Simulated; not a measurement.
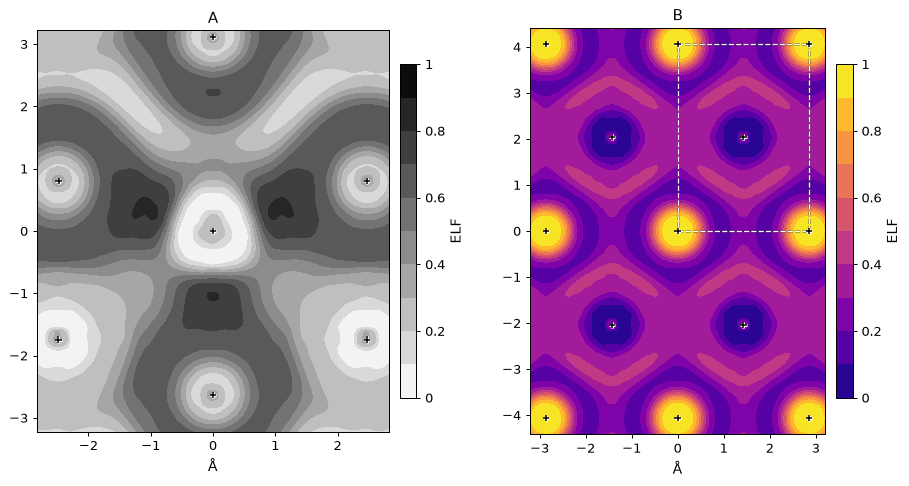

The ELF of 2 systems, each on a plane through atoms (crosses mark nuclei in the plane).

Computed with an electronic-structure code, DFT PBEsol, scalar-relativistic, plane waves, PAW.

System 1: CoGe, the (001) plane of the calculation cell. Space group P4/mmm; started from the CuAu (L1_0) prototype, which need not be the ambient phase; the program warned that a starting moment wasn't kept; spin-polarised, but the moments vanished.

System 2: AlGaAs$_{2}$, the (010) plane of the standardised cell. Space group Pm; a generated structure, not necessarily the stable one.

```
Al Ga As
1.0
     0.00109   -0.00105    4.95575
    -5.18737   -0.00061    0.00115
     0.00754   -5.74360    0.00142
Al Ga As
2 2 4
Direct
  0.99992 0.00000 0.72414
  0.00008 0.50000 0.22529
  0.49986 0.00016 0.42075
  0.50008 0.50022 0.92196
  0.49987 0.00008 0.86482
  0.99970 0.00005 0.26639
  0.00023 0.50005 0.76727
  0.50006 0.50016 0.36577
```

> Match each panel to its system.

Panel A is system 2, AlGaAs$_{2}$: the plane holds Al, Ga and As. Ga–As (2.55 Å): the ELF peaks at about 0.65 in the valence shell of As, 1.2 Å from its nucleus, and is about 0.60 at the midpoint. Panel B is system 1, CoGe: the plane holds Co and Ge. Co–Ge (2.49 Å): the ELF is about 0.40 at the midpoint.

Cost: of two timed runs behind this (PBEsol single point; inputs of 4 to 8 atoms), the shorter took 79 s of wall time and the longer 89 s, on 1 to 2 threads of Intel Xeon at 2.7 GHz. Launch command of the longer: `dft run input.yaml --threads 2 --pin off --max-ram 5120MiB --backend cpu --events-out ev --progress --plain --runs-dir out`. The hosts were shared, so the times are rough. The program was a development build.
